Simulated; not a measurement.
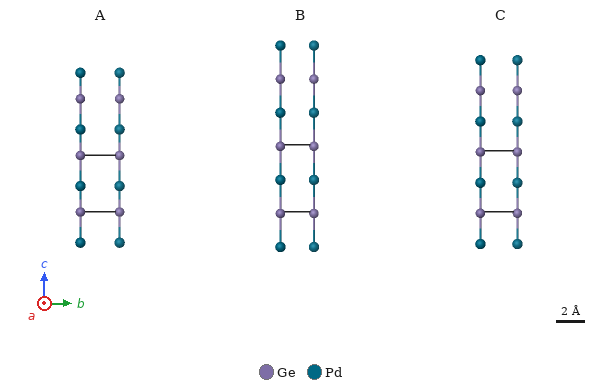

3 geometries from one relaxation of a crystal of GePd (a generated structure, set up in P6mm) (coarse preliminary run), in shuffled order. The picture is a ball-and-stick view of the cell of the calculation, repeated 1 × 1 × 2 with one cell outlined, seen along the a axis.

The calculation used an electronic-structure code, DFT PBE, scalar-relativistic, plane waves, PAW. Settings: plane-wave cutoff 420 eV; k-point mesh 6 × 6 × 4; occupations gaussian; smearing width 0.1 eV; no spin polarisation; cell and atoms relaxed; force threshold 0.04 eV/Å; at most 70 steps.

Order the frames from highest to lowest energy.

Answer. A, C, B. They are steps 0, 2, 10, at +1350 meV per atom, +272 meV per atom relative to the last. The energy falls by 1350 meV per atom in 7 accepted moves (10 points after the start). Largest force component: 9.2 eV/Å at the start, under 0.0001 eV/Å at the end. Pressure: 31.03 GPa at the start and −0.02 GPa at the end. The line search rejected the trial step at point 5 of the run, counted from 0. At 2 points the geometry stayed and the basis and grid were re-selected for the new cell (energy shift of 7.0 meV per atom at most each time). The largest moves relative to the cell, 0.10 Å, are those of Ge and Pd atoms. Largest moves by element: Ge 0.10 Å, Pd 0.10 Å. Cell: a = b 3.339 → 2.857 Å (−14.4 %), c 4.179 → 4.956 Å (+18.6 %). Volume −13.2 %. Some distances before and after: Ge–Pd 1.918 → 2.478 Å, Ge–Pd 2.261 → 2.478 Å. The space group (tolerance 0.01 Å) goes from P6mm (No. 183) to P6/mmm (No. 191). Cost: 33 s on 1 thread of Intel(R) Xeon(R) Platinum 8259CL CPU @ 2.50GHz (Skylake/Cascade Lake), on a shared host, peak memory 0.38 GiB.

Limits of the set-up: the k-point mesh may be coarse for a cell with partly filled bands.
